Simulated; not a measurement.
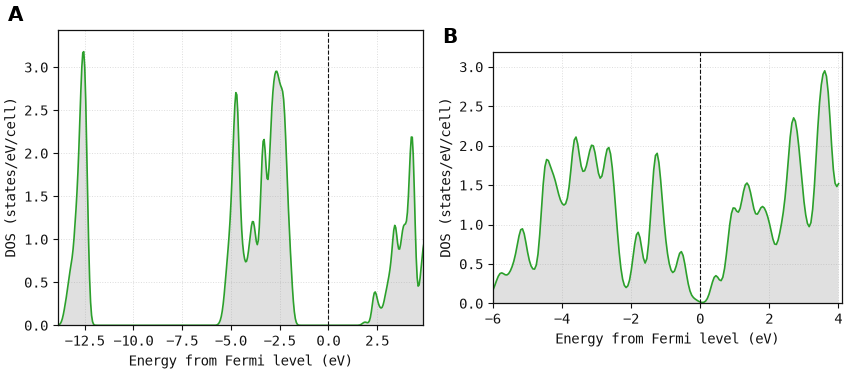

Two computed total densities of states (energies from the Fermi level, put mid-gap where there is a gap; curves built from the levels of the k mesh are broadened by Gaussians of 0.3 to 0.4 eV).

> Match each plot to its system.
1. MgS, space group F-43m (No. 216), 2 atoms in the cell, zincblende type, hydrostatic strain −4.0%; PBE, the program
2. SnS, space group Fm-3m, 2 atoms in the cell, rocksalt type; PBE, the program

A is 1 (MgS: gap 3.8 eV, 2 atoms in the cell); B is 2 (SnS: gap 0.0 eV, 2 atoms in the cell).

Cost: of two timed runs behind this (PBE single point; inputs of 2 atoms), the shorter needed 0.73 s of wall time and the longer 0.85 s, on 2 threads of AMD EPYC 7R13 (Zen 3). The hosts were shared, and the program was a development build.
